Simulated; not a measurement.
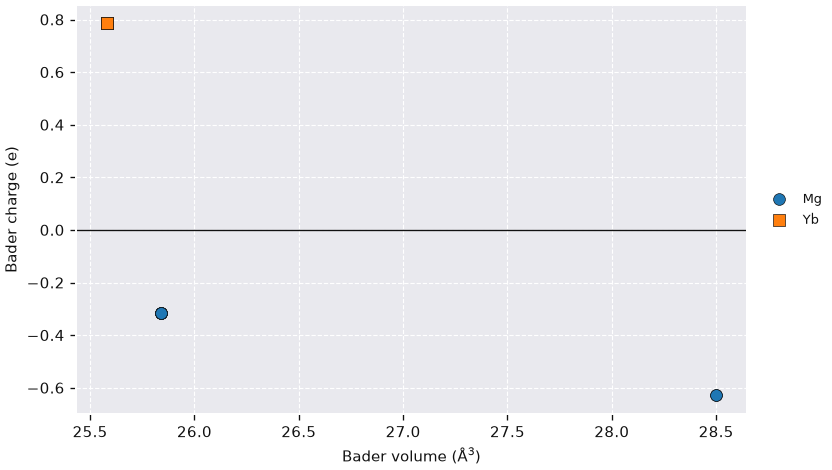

Bader charges of the atoms (positive: electrons lost), against the volumes of their basins.

System: YbMg2, space group P6_3/mmc, 12 atoms in the cell, a structure borrowed from another compound.

DFT with PBE, PAW plane waves, no spin polarisation, 5×5×3 k mesh, 420 eV cutoff.

Question: Which way does charge flow, and how much?

Answer: The Bader charges are Yb +0.79 e and Mg from −0.63 to −0.31 e. Electrons move from Yb to Mg, 3.1 e a cell.

Question: Which atoms take the most room?

Answer: Mg has the largest basins, 26.5 Å³ on average, and Yb the smallest, 25.6 Å³.

The structure was built from a prototype or by substitution, so it need not be a known phase. Spin-orbit coupling is left out, which matters for Yb.

Time and hardware: the run behind this (12 atoms in its input) needed 5.1 min of wall time on one thread (processor not recorded). The program was a development build.
